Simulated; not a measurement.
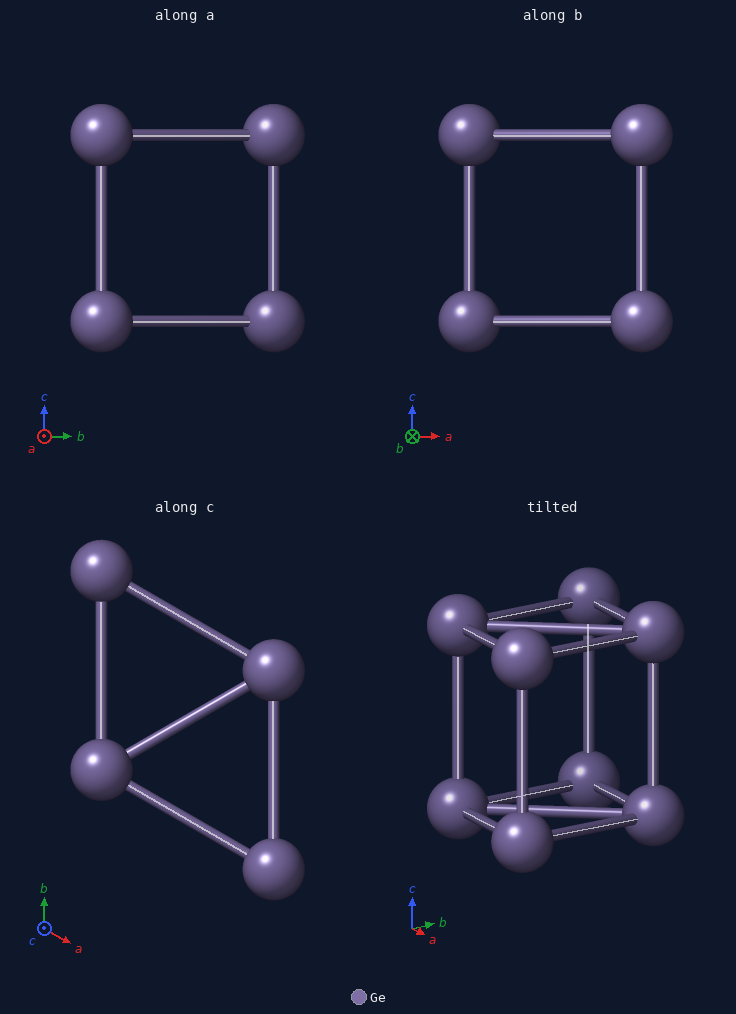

Drawn in the ball-and-stick manner and seen along the a axis, along the b axis, along the c axis and slightly off an axis. The outline marks the conventional unit cell.

Lattice parameters: a = 2.8789 Å, b = 2.8789 Å, c = 2.6934 Å, α = 90.000°, β = 90.000°, γ = 120.000°.

Q: Reconstruct the structure as a CIF in P1 with every atom of the cell.

A:
```cif
data_structure
_symmetry_space_group_name_H-M 'P 1'
_symmetry_Int_Tables_number 1
_cell_length_a 2.8789
_cell_length_b 2.8789
_cell_length_c 2.6934
_cell_angle_alpha 90.000
_cell_angle_beta 90.000
_cell_angle_gamma 120.000
_cell_volume 19.33
loop_
_atom_site_label
_atom_site_type_symbol
_atom_site_fract_x
_atom_site_fract_y
_atom_site_fract_z
_atom_site_occupancy
Ge1 Ge 0.0000 0.0000 0.0000 1
```

The model was built from a textbook structure type filled with this element (whether it is the usual form wasn't checked). The geometry was optimised with the program, DFT PBE, scalar-relativistic, plane waves, PAW.

Run time: the PBE cell relaxation behind this took 25 s (wall time) on one thread (processor not recorded). The program was a development build.
